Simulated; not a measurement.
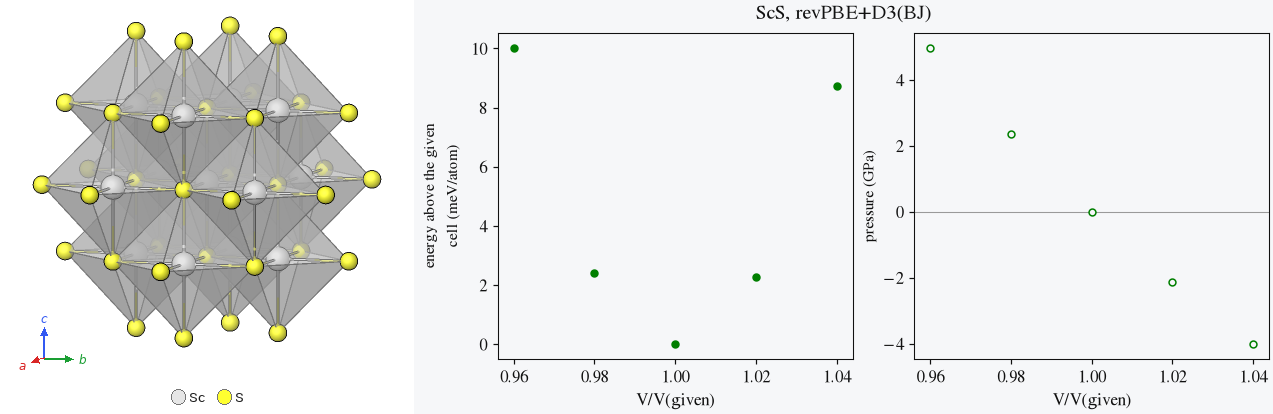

Plotted: energy above the given cell and pressure against V/V(given) for ScS, space group Fm-3m (No. 225) (cell built by us, not taken from a database). The conventional cell is drawn beside the plot.

The given structure:
```
Sc S
1.0
     0.00000    2.55836    2.55836
     2.55836    0.00000    2.55836
     2.55836    2.55836    0.00000
Sc S
1 1
Direct
  0.50000 0.50000 0.50000
  0.00000 0.00000 0.00000
```

Computed with an electronic-structure code: plane-wave density functional theory, PAW datasets, Gaussian smearing 0.05 eV: equation of state, the given zero-pressure cell scaled in volume with shape and atoms relaxed (as far as symmetry leaves them free). Level: revPBE with D3(BJ), no spin polarisation. The state reached is without moments.

exact exchange fraction 0; fraction rule fixed; exchange screening 0 1/Å; wave cutoff 420 eV; k mesh 8×8×8.

V(given) is 16.75 Å³/atom.

### Where is the energy above the given cell lowest, and are there other minima?

The lowest computed point is at V/V(given) 1.00 (0.00 meV/atom), and no other minimum shows among the points.

### How does the pressure vary with V/V(given)?

It falls from 4.97 GPa at V/V(given) 0.96 to −4.02 GPa at 1.04, and changes sign near 1.00.

The computed values:

```csv
V/V(given),energy above the given cell (meV/atom),pressure (GPa)
0.96,10.02,4.97
0.98,2.42,2.35
1.00,0.00,0.00
1.02,2.26,-2.12
1.04,8.74,-4.02
```

Run times: 5 of the runs behind this (inputs of 2 atoms) took 0.41 to 0.45 s of wall time each (median 0.42 s), on 4 threads of Arm Neoverse V2. Launch command: `dft run input.yaml --threads 4 --pin off --max-ram 8192MiB --backend cpu --events-out ev --progress --plain --runs-dir out`. The hosts were shared, so the times are rough. The program was a development build.
